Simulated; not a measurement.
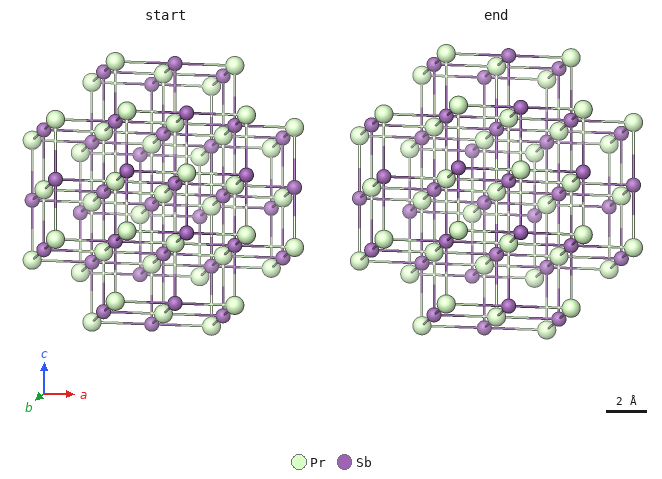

The structure of crystalline PrSb (a generated structure, set up in Fm-3m) (coarse preliminary run) before (left) and after (right) a relaxation, at one scale.

Style: ball-and-stick. Shown: the conventional cell (4 times the calculation's cell), from a free direction. Lengths and directions refer to the drawn axes.

Theory: DFT PBE, scalar-relativistic, plane waves, PAW; 4f electrons in the core of a trivalent norm-conserving potential. (plane-wave cutoff 660 eV; k-point mesh 6 × 6 × 6; occupations gaussian; smearing width 0.1 eV; no spin polarisation; cell and atoms relaxed; force threshold 0.04 eV/Å; at most 70 steps)

> Describe what moved and what it gained.

No atom moves by more than 0.005 Å relative to the cell. The drawn cell changes as follows: a = b = c 6.168 → 6.441 Å (+4.4 %); the volume changes by +13.9 %. Among the contacts that change: Pr–Sb 3.084 → 3.221 Å. The space group stays Fm-3m (No. 225). Over 2 accepted moves (3 points after the start) the energy falls by 101 meV per atom. All forces vanish by symmetry, so only the cell relaxes. Pressure: 9.11 GPa at the start and −0.15 GPa at the end. At 1 point the geometry stayed and the basis and grid were re-selected for the new cell (energy shift of 0.1 meV per atom at most each time).

The PBE cell relaxation behind this (2 atoms in its input) needed 18 s on one thread of Intel Xeon at 2.5 GHz (Skylake/Cascade Lake), with a peak memory of 0.38 GiB. Command: `dft run input.yaml --threads 1 --pin off --max-ram 2560MiB --backend cpu --events-out ev --progress --plain --runs-dir out`. The host was shared, so the time is rough. The program was a development build.
